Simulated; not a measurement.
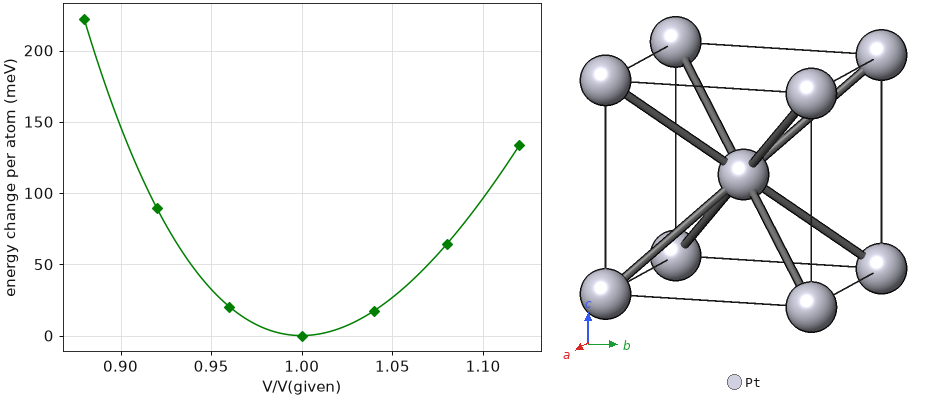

Plotted: energy change per atom against V/V(given) for Pt, space group Im-3m (No. 229). The conventional cell is drawn beside the plot.

The given structure:
```
Pt
1.0
    -1.58205    1.58205    1.58205
     1.58205   -1.58205    1.58205
     1.58205    1.58205   -1.58205
Pt
1
Direct
  0.00000 0.00000 0.00000
```

Calculation: plane-wave DFT, scalar-relativistic PAW made under PBE with cores redone for the functional, no dispersion; the given relaxed cell is scaled uniformly, energy at zero smearing counts from the unscaled cell, pressure at the given Fermi-Dirac smearing is positive in compression. Level: PBE, spin-polarised. The state reached is without moments.

```json
{"setting": "wave cutoff", "value": "420 eV"}
{"setting": "smearing width", "value": "0.05 eV"}
{"setting": "k mesh", "value": "16×16×16"}
```

V(given) is 15.84 Å³/atom.

From this curve and the settings, what does the calculation give for the pressure at the same points?

The pressure falls from 42.92 GPa at V/V(given) 0.88 to −19.73 GPa at 1.12, and changes sign near 1.00.

| V/V(given) | pressure (GPa) |
| --- | --- |
| 0.88 | 42.92 |
| 0.92 | 24.88 |
| 0.96 | 10.89 |
| 1.00 | 0.02 |
| 1.04 | −8.38 |
| 1.08 | −14.83 |
| 1.12 | −19.73 |

Limits of the calculation: search for a lower magnetic state is off.

Run times: 7 timed runs behind this (PBE equation of state) needed 2.4 to 3.6 s of wall time each (median 2.6 s), on 2 threads of Arm Neoverse V2. Launch command: `dft run input.yaml --threads 2 --pin off --max-ram 6144MiB --backend cpu --events-out ev --progress --plain --runs-dir out`. The hosts were shared, and the program was a development build.
